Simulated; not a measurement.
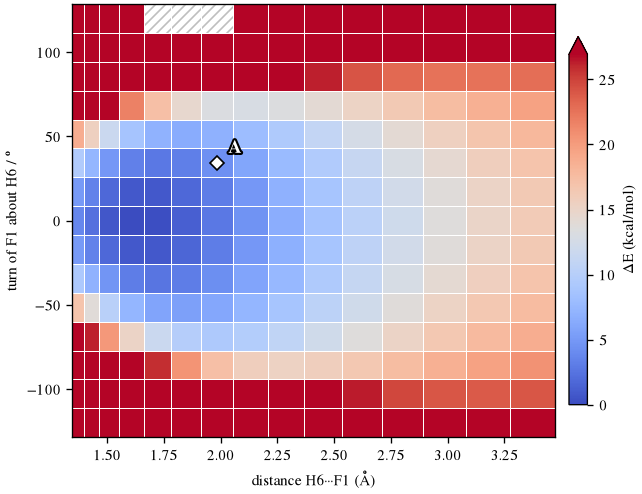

The pair F···CHF₃, charge −1. The turn is about an axis along (−0.36, −0.92, −0.12) in the frame of the relaxed pair, normal to the line between the partners. First axis: distance H6···F1. Second axis: turn of F1 about H6. Grid: 15 × 15 points. At 3 points there is no value (left out of the scan, as a rule where atoms come close). Energies are in kcal/mol, from the lowest grid point. Energies and slopes of some neighbouring points disagree (a jump in structure or state, or too coarse a mesh). These are results of an electronic-structure code, RHF/def2-SVPD, not measurements.

In the figure: one coloured cell a grid point, one colour for all values above the top of the scale, hatched blanks where no value was computed, the point A.

Which way does the force act at A, and how strong is it?

A, at distance H6···F1 = 1.983 Å, turn of F1 about H6 = 34.3°, is not a stationary point. The computed force is 9.7 kcal/mol for each Å towards smaller values of distance H6···F1 and 0.1 kcal/mol for each degree towards smaller values of turn of F1 about H6.

Time and hardware: the run behind this (6 atoms in its input) took 8.7 min (wall time) on one thread of Arm Neoverse V2. The command was `dft run input.yaml --threads 1 --pin off --max-ram 2560MiB --backend cpu --events-out ev --progress --plain --runs-dir out`. The host was shared, and the program was a development build.
